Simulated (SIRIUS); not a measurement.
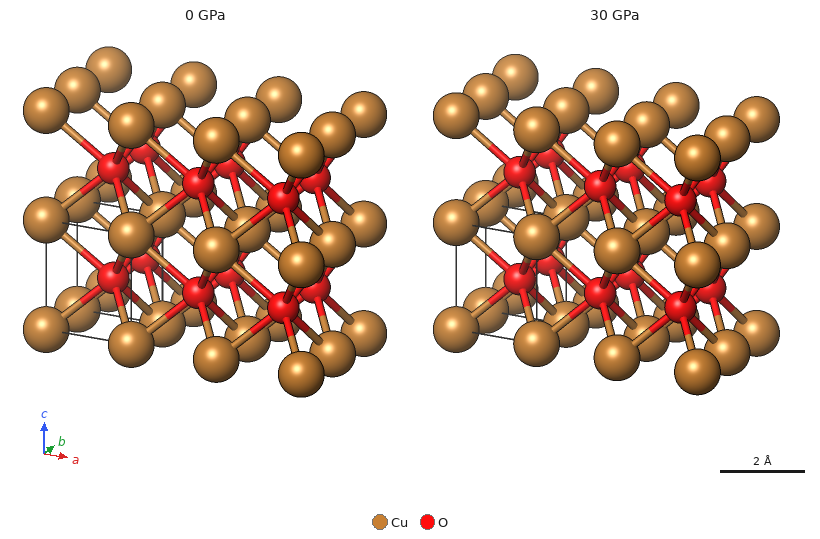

Solid CuO (a generated structure, set up in P-6m2), relaxed (cell and atoms) at several target pressures. The picture shows the first and the last member. Style: ball-and-stick. Shown: the cell of the calculation, repeated 3 × 2 × 2 with one cell outlined, slightly off an axis.

Computed with SIRIUS 7.12.0: PBE, dojo-sr-pbe-0.4.1-standard. Set-up: plane-wave cutoff 1254 eV; k-point mesh 5 × 5 × 4; occupations fermi-dirac; smearing width 0.05 eV; optimiser BFGS; no spin polarisation.

```csv
pressure (GPa),volume (Å³/atom),a (Å),c (Å)
0,9.687,2.893,2.674
5,9.413,2.858,2.661
10,9.179,2.830,2.647
20,?,?,?
30,8.460,2.736,2.610
```

> One row is withheld. What does the calculation give there?

Murnaghan's form V = V₀(1 + B′P/B₀)^(−1/B′), with V₀ = 9.687 Å³ from the row at zero pressure, fits the other rows with B₀ = 165 GPa and B′ = 4.14 (largest miss 0.002 Å³). At 20 GPa it gives 9.687 × (1 + 4.14 × 20/165)^(−1/4.14) = 8.781 Å³ per atom. The calculation gives 8.784 Å³/atom (a = 2.779 Å, c = 2.627 Å). The estimate is 0.003 Å³/atom too low. From the first member to the last: Cu–O 2.139 → 2.049 Å, Cu–Cu 2.674 → 2.610 Å.

The whole series:

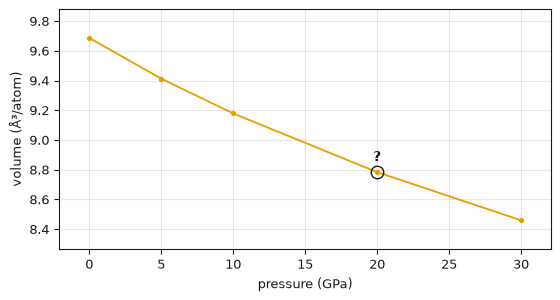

Whether another phase lies lower wasn't checked.

Limits of the set-up: an element that often carries a moment was run without spin polarisation.

Cost: 5 timed runs behind this (PBE cell relaxation; inputs of 2 atoms) needed 20 to 34 s of wall time each (median 25 s), on 4 threads of Intel Xeon 6975P-C (Granite Rapids). The hosts were shared with other jobs, which can slow a run.
